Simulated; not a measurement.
Co8Si15

The calculation's input:

```
crystal:
  lattice:
    - [5.310159, -0.069969, 5.308164]
    - [5.313105, 5.311283, -0.072915]
    - [-0.069746, 5.308114, 5.307941]
  atoms:
    - { symbol: Co, position: [0.9992888389, 0.9998515241, 0.5018351912] }
    - { symbol: Co, position: [0.9981257512, 0.4986843928, 0.5038707985] }
    - { symbol: Co, position: [0.4998956681, 0.0005932249, 0.5021266484] }
    - { symbol: Co, position: [0.4997522853, 0.4995193551, 0.5016667963] }
    - { symbol: Co, position: [0.9987171512, 0.0003239295, 0.0011825912] }
    - { symbol: Co, position: [0.9957324648, 0.4953322202, 0.997180704] }
    - { symbol: Co, position: [0.4998412685, 0.9996681455, 0.0013721488] }
    - { symbol: Co, position: [0.5005300124, 0.4989316068, 0.0009490536] }
    - { symbol: Si, position: [0.1277186687, 0.1233198926, 0.1296808699] }
    - { symbol: Si, position: [0.1232281257, 0.6235481659, 0.126661445] }
    - { symbol: Si, position: [0.6248588062, 0.1253968653, 0.1301671395] }
    - { symbol: Si, position: [0.6232586938, 0.6280857917, 0.1295564458] }
    - { symbol: Si, position: [0.1279280024, 0.1252283786, 0.6272269548] }
    - { symbol: Si, position: [0.1277747667, 0.6282484066, 0.6250888865] }
    - { symbol: Si, position: [0.6268824612, 0.1277050215, 0.628547322] }
    - { symbol: Si, position: [0.6242727501, 0.6289616617, 0.6269455284] }
    - { symbol: Si, position: [0.3730128407, 0.3730778587, 0.3756627816] }
    - { symbol: Si, position: [0.3732294686, 0.8730864838, 0.3751880608] }
    - { symbol: Si, position: [0.8722925262, 0.3721014398, 0.3746746326] }
    - { symbol: Si, position: [0.8728399051, 0.873105859, 0.3757376271] }
    - { symbol: Si, position: [0.3730678316, 0.3718288253, 0.8742494043] }
    - { symbol: Si, position: [0.3732128593, 0.8731697086, 0.8751928851] }
    - { symbol: Si, position: [0.8722642785, 0.8724730514, 0.874392129] }
basis:
  ecutwfc: 420
kpoints:
  mp_grid: { grid: [6, 6, 6] }
hamiltonian:
  xc: pbe
scf:
  occupations: { method: gaussian, width: 0.1 }
  n_extra_bands: 11
output:
  forces: true
  stress: true
  eigenvalues: true
  populations: true
  dos:
    method: { smearing: { sigma: 0.1, scheme: gaussian } }
    projected: true
    de: 0.02
  write_density: true
  write_potential: true
  elf: true
  volumetric_format: npy
```

Run with:

```sh
dft run input.yaml --threads 4 --pin off --max-ram 9216MiB --backend cpu --events-out ev --progress --plain --runs-dir out
```

Below, planes, directions and counts refer to the standardised cell (a = 7.61 Å, b = 7.61 Å, c = 18.27 Å, α = 89.98°, β = 89.97°, γ = 119.98°).

Space group Cm (the run itself found P1); a generated structure, not necessarily the stable one; computed without spin polarisation.

Method: DFT PBE, scalar-relativistic, plane waves, PAW.

The density is the valence pseudo-density of a PAW calculation; it isn't the true density close to the nuclei.

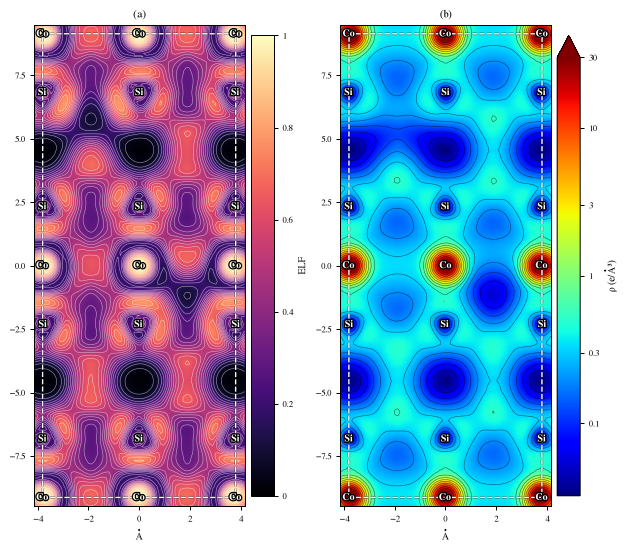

Figure 1. (a) electron localisation function; (b) valence charge density (pseudo) on the (100) plane of the standardised cell.

What does the map show?

Answer. Atoms in the plane: Co and Si.
Co–Si (2.31 Å): the density is about 0.5 e/Å³ at the midpoint; the ELF peaks at about 0.75 in the valence shell of Si, 0.9 Å from its nucleus, and is about 0.50 at the midpoint.
Co–Si (2.32 Å): ρ at the midpoint is about 0.49 e/Å³; the ELF peaks at about 0.80 in the valence shell of Si, 0.9 Å from its nucleus, and is about 0.50 at the midpoint.
Between the atoms the lowest density in this plane is 0.03 e/Å³.
The features right at Co lie inside the PAW spheres, where the map follows smoothed inner orbitals and isn't to be read closely.

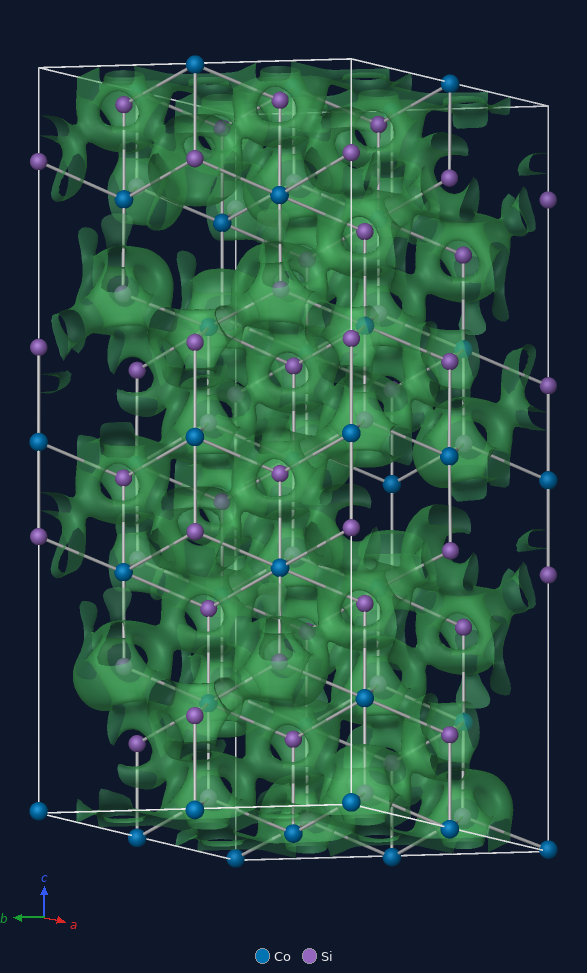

Figure 2. Isosurface of the electron localisation function at 0.6 (green), seen at an oblique angle. Core shells and regions of very low density are left out. Sticks mark near contacts.

What do the ELF domains correspond to?

Answer. The surface consists of one network that runs through the whole crystal, counted in one cell of 69 atoms. Regions shared between cells count once. Along the contacts the grid gives the following. Co–Si (2.35 Å): the ELF peaks at about 0.75 in the valence shell of Si, 0.9 Å from its nucleus, and is about 0.55 at the midpoint.

Does the calculation give a band gap?

Answer. It is gapless in this calculation (a metal or semimetal).

Run time: a run of the PBE single point behind this (23 atoms in its input) took 2.6 min of wall time on 4 threads of Intel Xeon Platinum 8375C (Ice Lake), with a peak memory of 2.9 GiB. The host was shared, and the program was a development build.
